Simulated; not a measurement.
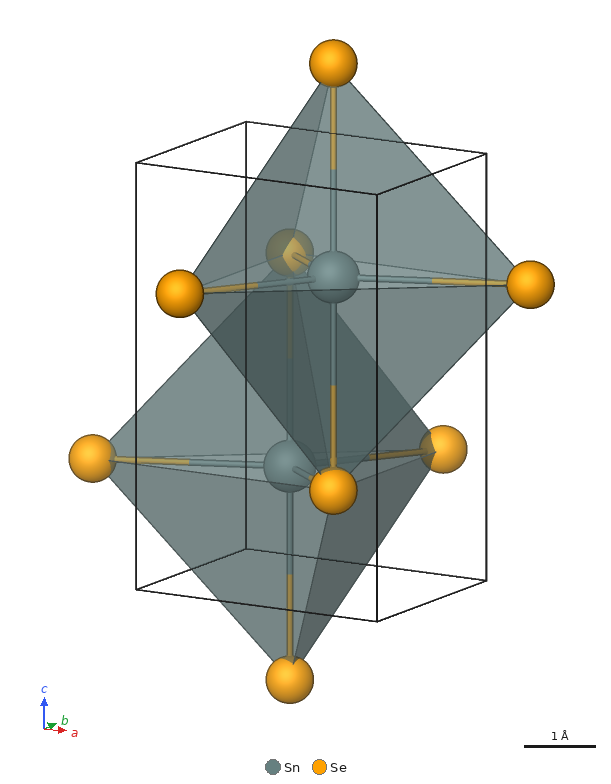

Shown here is a polyhedral view of the crystal, taken slightly off an axis. The edges of the conventional unit cell are marked. A few atoms beyond the faces are included.

SnSe, space group P6_3/mmc (No. 194), a = 5.064 Å, b = 5.064 Å, c = 6.073 Å, α = 90.00°, β = 90.00°, γ = 120.00°. The cell started as a structure type filled with these elements by a generator (whether the compound takes this form wasn't checked). Earlier steps of the study may have refined or changed the cell and positions. It was the input of a calculation with the program.

This one geometry was computed with an electronic-structure code (DFT, plane waves, PAW) at six levels of theory: PBE with spin-orbit coupling, r2SCAN, PBE0, LDA, HSE06 and PBE. It was relaxed beforehand with r2SCAN.

Q: Which level gives the highest pressure at this volume, and what does that say about its equilibrium volume?

A: Highest: PBE with spin-orbit coupling (0.9 GPa) and PBE (0.9 GPa), which points to the largest equilibrium volume. Lowest, with the smallest volume: LDA (-2.4 GPa). Levels within 0.5 GPa of each other can't be told apart.

Q: How does the band gap change with the level of theory?

A: PBE with spin-orbit coupling: a gap of 0.24 eV, direct; LDA: a gap of 0.36 eV, direct; PBE: a gap of 0.41 eV, direct; r2SCAN: a gap of 0.58 eV, direct; HSE06: a gap of 0.76 eV, direct; PBE0: a gap of 1.32 eV, direct.

Q: Collect the results in a table.

A:
| level | cutoff (eV) | k-mesh of the run's cell | gap (eV) | pressure (GPa) |
| --- | --- | --- | --- | --- |
| PBE with spin-orbit coupling | 420 | 6×6×4 | 0.24 | 0.9 |
| r2SCAN | 500 | 6×6×4 | 0.58 | 0.0 |
| PBE0 | 420 | 6×6×4 | 1.32 | 0.1 |
| LDA | 420 | 6×6×4 | 0.36 | -2.4 |
| HSE06 | 420 | 6×6×4 | 0.76 | 0.1 |
| PBE | 420 | 6×6×4 | 0.41 | 0.9 |

Gaps are taken on the k-mesh, the band path or extra points of each run.

Run times: 6 timed runs behind this (inputs of 4 atoms) took 5.1 s to 5.9 min of wall time each (median 19 s), on 2 threads of Intel Xeon at 2.7 GHz. Of these: LDA single point, 5.1 s; PBE band structure, 9.4 s; r2SCAN single point, 12 s; HSE06 single point, 5.7 min; PBE0 single point, 5.9 min. Launch command: `dft run input.yaml --threads 2 --pin off --max-ram 2211MiB --backend cpu --events-out ev --progress --plain --runs-dir out`. The times give a sense of scale, and aren't a controlled comparison. The hosts were shared, and the program was a development build.
